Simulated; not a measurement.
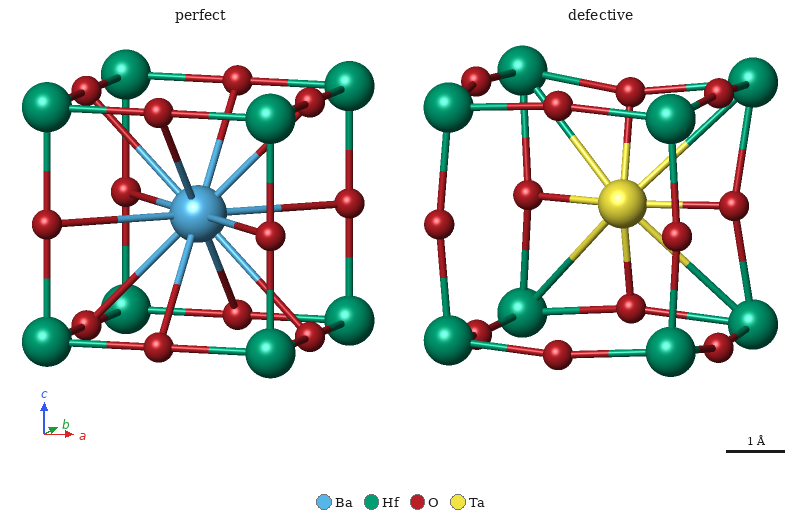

Left: perfect BaHfO3. Right: the same region with one point defect, after relaxing the atoms in a supercell of 40 sites. The picture is a ball-and-stick view of the atoms within 3.8 Å of one point, seen slightly off an axis.

Theory: DFT, PBEsol, PAW, plane waves. Set-up: plane-wave cutoff 420 eV; k-point mesh 1 × 1 × 1; mesh shifted by (0.25, 0.25, 0.25); no spin polarisation. Fermi-Dirac smearing of 0.01 eV. A uniform background neutralises the charged cell. The axes drawn are those of the host's conventional cell.

Which defect is it?

A barium atom is replaced by tantalum.

The charge state of the cell is +1.

How does the lattice respond?

In the host the Ba atom has 12 O at 2.94 Å; the Ta atom ends with 4 O at 1.97 to 1.98 Å. Of the host's atoms, a barium atom moves furthest from its site, by 0.40 Å. The Ta atom itself moves about 1.29 Å from where it was put, the exact value depending on how a shift of the host is counted.

Limits of the set-up: the periodic images lie only 8.3 Å apart, so the values are limited by the cell's size; the cell is charged, on a uniform background, and energies carry no finite-size correction.

Timing: the PBEsol relaxation behind this (40 atoms in its input) needed 80 s (wall time) on 7 threads of Arm Neoverse V2. Launch command: `dft run in.yaml --threads 7 --pin off --max-ram 13300MiB --runs-dir r --events-out ev --progress --plain`. The machine was shared, and the program was a development build.
